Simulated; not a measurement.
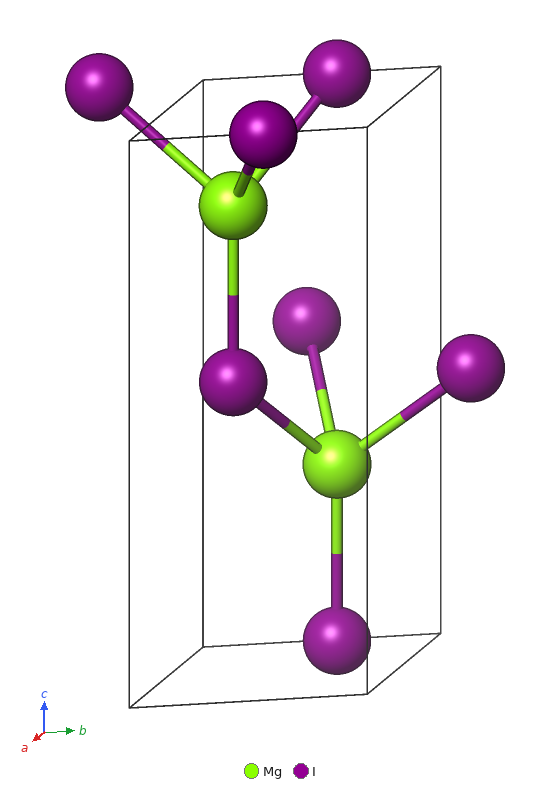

The image is a ball-and-stick drawing of a crystal, viewed slightly off an axis. Lines trace the edges of the conventional unit cell. A few atoms beyond the faces are included. Cell: a = 4.13 Å, b = 4.13 Å, c = 9.97 Å, α = 90.00°, β = 90.00°, γ = 120.00°.

Origin of the cell: a structure type filled with these elements by a generator (whether the compound takes this form wasn't checked). Earlier steps of the study may have refined or changed the cell and positions. It went into a calculation with the program.

Question: What is this?

Answer: The compound is MgI. The atoms follow space group P6_3mc (No. 186); the Bravais lattice is primitive hexagonal. Counting shared atoms by their share gives 2 Mg, 2 I, or 4 atoms. Each Mg atom is coordinated by four I at about 3.0 to 3.1 Å. Each I atom has four Mg at about 3.0 to 3.1 Å around it. The bonds build a three-dimensional framework.

Theory: DFT PBE, scalar-relativistic, plane waves, PAW. Numerical settings: E_cut = 420 eV, the zone sampled with 12×12×6 points, Gaussian smearing of 0.1 eV, no spin polarisation.

Question: Is the electronic structure metallic or gapped?

Answer: No gap: in this calculation bands cross the Fermi level.

Question: List the Bader charges.

Answer: Mg +1.09 e; I -1.09 e.

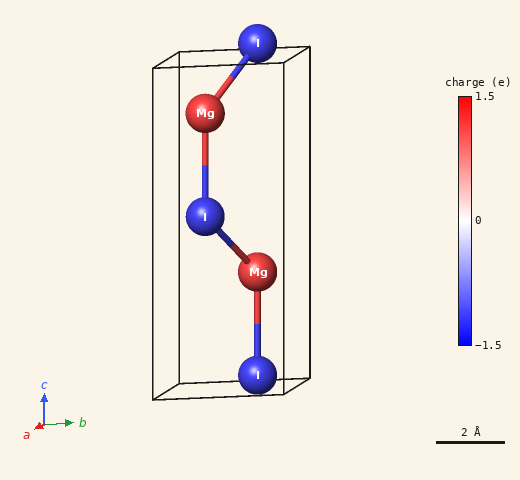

The atoms coloured by those charges. The run's cell of 4 atoms is drawn, so axes and origin can differ from the first picture.

Question: Can this geometry be taken as optimised?

Answer: Yes. All forces vanish to within 0.01 eV/Å. The pressure is 0.0 GPa, close to zero.

The PBE single point behind this (4 atoms in its input) needed 2.9 min of wall time on one thread of Arm Neoverse V1, with a peak memory of 0.71 GiB. The command was `dft run input.yaml --threads 1 --pin off --max-ram 2048MiB --backend cpu --events-out ev --progress --plain --runs-dir out`. The host was shared, and the program was a development build.
